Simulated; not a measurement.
**Single-point calculation of TbTe (part 1 of 2)**

The run: single-point calculation of TbTe (2 atoms in the cell). Method and program: DFT r2SCAN+U, scalar-relativistic, plane waves, PAW, Ueff = 1 eV on Tb atom 1 f.

The structure was built on a prototype by a generator; it need not be a known phase. The run did not end well. It belongs to a series of runs on one base structure; here: random orbitals: random, high filling.

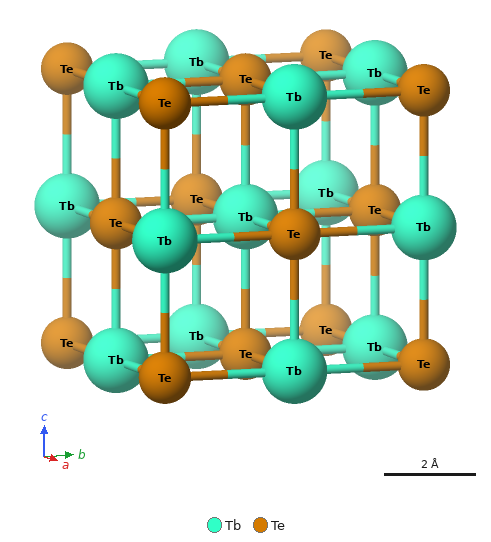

*The structure as given in the input (ball-and-stick view of the cell 4 times as large as that of the calculation, set on its symmetry axes, seen slightly off an axis).*

Input
```yaml
crystal:
  lattice:
    - [0.0, 3.05500031, 3.05500031]
    - [3.05500031, 0.0, 3.05500031]
    - [3.05500031, 3.05500031, 0.0]
  atoms:
    - { symbol: Tb, position: [0.5, 0.5, 0.5], spin: 6.0 }
    - { symbol: Te, position: [0.0, 0.0, 0.0] }
basis:
  ecutwfc: 500
  ecutrho_ratio: 4
kpoints:
  mp_grid: { grid: [5, 5, 5] }
hamiltonian:
  xc: r2scan
  hubbard:
    sites:
      - { site: 0, l: f, u_eff: 1.0, starting_ns: [{ spin: up, occupation_matrix: s0up }, { spin: down, occupation_matrix: s0down }] }
    occupation_matrices:
      s0up:
        matrix:
          - [0.97, 0.0, 0.0, 0.0, 0.0, 0.0, 0.0]
          - [0.0, 0.97, 0.0, 0.0, 0.0, 0.0, 0.0]
          - [0.0, 0.0, 0.97, 0.0, 0.0, 0.0, 0.0]
          - [0.0, 0.0, 0.0, 0.97, 0.0, 0.0, 0.0]
          - [0.0, 0.0, 0.0, 0.0, 0.97, 0.0, 0.0]
          - [0.0, 0.0, 0.0, 0.0, 0.0, 0.97, 0.0]
          - [0.0, 0.0, 0.0, 0.0, 0.0, 0.0, 0.97]
      s0down:
        matrix:
          - [0.2963, -0.35817, 0.10745, 0.10233, 0.04093, -0.1228, 0.13815]
          - [-0.35817, 0.48429, -0.13929, -0.13266, -0.05306, 0.15919, -0.17908]
          - [0.10745, -0.13929, 0.06179, 0.0398, 0.01592, -0.04776, 0.05373]
          - [0.10233, -0.13266, 0.0398, 0.0579, 0.01516, -0.04548, 0.05117]
          - [0.04093, -0.05306, 0.01592, 0.01516, 0.02606, -0.01819, 0.02047]
          - [-0.1228, 0.15919, -0.04776, -0.04548, -0.01819, 0.07458, -0.0614]
          - [0.13815, -0.17908, 0.05373, 0.05117, 0.02047, -0.0614, 0.08908]
    ns_hold: { iters: 5 }
scf:
  occupations: { method: gaussian, width: 0.05 }
  lower_state_search: "off"
  max_iter: 150
output:
  forces: true
  stress: true
  eigenvalues: true
  populations: true
  hubbard: { sites: [{ site: 0, l: f }] }
  write_density: true
  write_potential: true
  elf: true
  volumetric_format: npy
magnetization:
  spin_polarized: true
```

Launched with:
```bash
dft run input.yaml --threads 2 --pin off --max-ram 3072MiB --backend cpu --events-out ev --progress --plain --runs-dir out
```

Log
```
Warning: crystal.symmetry: narrowed to the stabiliser of the occupation matrices — unitary ops 48 → 2; lowered by the specified shell (site 0, l: f); largest admitted image defect 4.4e-16, smallest excluded 3.1e-1 — at a splitting's scale: the group the occupation matrices' own texture admits
Tb: projections on atomic orbitals take those of the free atom [Kr 4d10] 4f9 5s2 5p6 5d0 6s2, of charge +0.00 (hamiltonian.pseudopotentials.projection_atoms); the dataset's partial waves leave at most 4.5e-4 of an orbital's norm unspanned inside its sphere
Te: projections on atomic orbitals take those of the free atom [Kr] 4d10 5s2 5p4, of charge +0.00 (hamiltonian.pseudopotentials.projection_atoms); the dataset's partial waves leave at most 7.8e-6 of an orbital's norm unspanned inside its sphere
Engine: dft, aarch64-unknown-linux-gnu
Pseudopotentials: kind: paw
Pseudopotential: Tb, paw, valence charge 19, recommended cutoff 500 eV (meta_gga), Tb.paw
Pseudopotential: Te, paw, valence charge 16, recommended cutoff 500 eV (meta_gga), Te.paw
Functional definition: r2SCAN
  parameter k0 = 0.174
  parameter k1 = 0.065
  parameter a1 = 4.9479
  exchange = r2scan_x(k0 = k0, k1 = k1, a1 = a1)
  correlation = r2scan_c
Crystal: 2 atoms, lattice volume = 57.025 Å³
Basis set: ecut = 500 eV, 1459 PW (Γ), exchange–correlation on 128×128×128 points (64 copies of the dense FFT grid, shifted against one another)
Bands: 25, of which v1, the nominal top of the filled ones, is band 18 counted from 1 (17 counted from 0)
Symmetry: 2 space group operations
k-points: 63 of 125
Non-local potential: Tb, projectors of the file, l = 0: 3, l = 1: 2, l = 2: 2, l = 3: 3
Non-local potential: Te, projectors of the file, l = 0: 2, l = 1: 2, l = 2: 2, l = 3: 2
PAW form: soft (Blöchl's): semilocal exchange-correlation on the pseudo side does not see the compensation charge
PAW frozen core: Tb, regenerated for the run's functional (the file was generated under x = pbe(κ = 0.804, μ = 0.2195149727645171), c = pbe(β = 0.06672455060314922))
PAW frozen core: Te, regenerated for the run's functional (the file was generated under x = pbe(κ = 0.804, μ = 0.2195149727645171), c = pbe(β = 0.06672455060314922))
PAW one-centre angular grid: Tb, 2702 points (default); XC on 160 Gauss nodes
PAW one-centre angular grid: Te, 590 points (default); XC on 160 Gauss nodes
Initial density: superposition of atomic densities (chi_scale 0.1, normalization cell)
Starting moments: Σ|m| = 6 μB on 1 of 2 sites
Initial wavefunctions: pseudopotential atomic-orbital guess
Functional: x = r2scan, c = r2scan; τ floored in thin density (d = 2e-4 eV/Å³)
```

The run behind this (2 atoms in its input) was stopped at its time limit after 4 min of wall time on 2 threads of Arm Neoverse V2. The host was shared, so the time is rough. The program was a development build.
